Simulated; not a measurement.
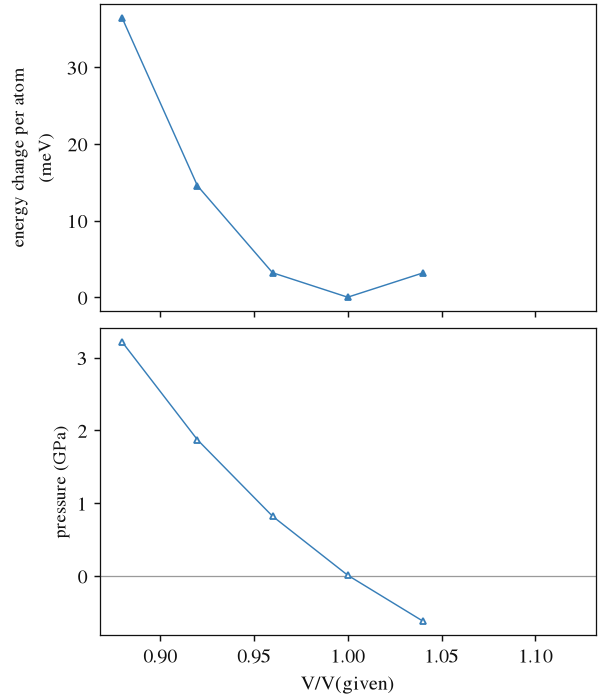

The figure shows the energy change per atom and pressure against V/V(given) for Tl, space group Im-3m (No. 229).

Structure:
```
CELL_PARAMETERS angstrom
-2.07142 2.07142 2.07142
2.07142 -2.07142 2.07142
2.07142 2.07142 -2.07142
ATOMIC_POSITIONS crystal
Tl 0.00000 0.00000 0.00000
```

How it was computed, with an electronic-structure code: plane-wave DFT, scalar-relativistic PAW made under PBE with cores redone for the functional, no dispersion; the given relaxed cell is scaled uniformly, energy at zero smearing counts from the unscaled cell, pressure at the given Fermi-Dirac smearing is positive in compression. Level: BLYP, no spin polarisation.

| setting | value |
| --- | --- |
| wave cutoff | 420 eV |
| smearing width | 0.1 eV |
| k mesh | 12×12×12 |

V(given) is 35.55 Å³/atom.

The points at V/V(given) 1.08 and 1.12 are left out of the plot. What values does the calculation give there?

| V/V(given) | energy change per atom (meV) | pressure (GPa) |
| --- | --- | --- |
| 1.08 | 11.29 | −1.11 |
| 1.12 | 23.28 | −1.49 |

Run times: 7 timed runs behind this (BLYP equation of state) needed 0.59 to 0.91 s of wall time each (median 0.69 s), on 2 threads of Intel Xeon Platinum 8488C (Sapphire Rapids). The hosts were shared with other jobs. The program was a development build.
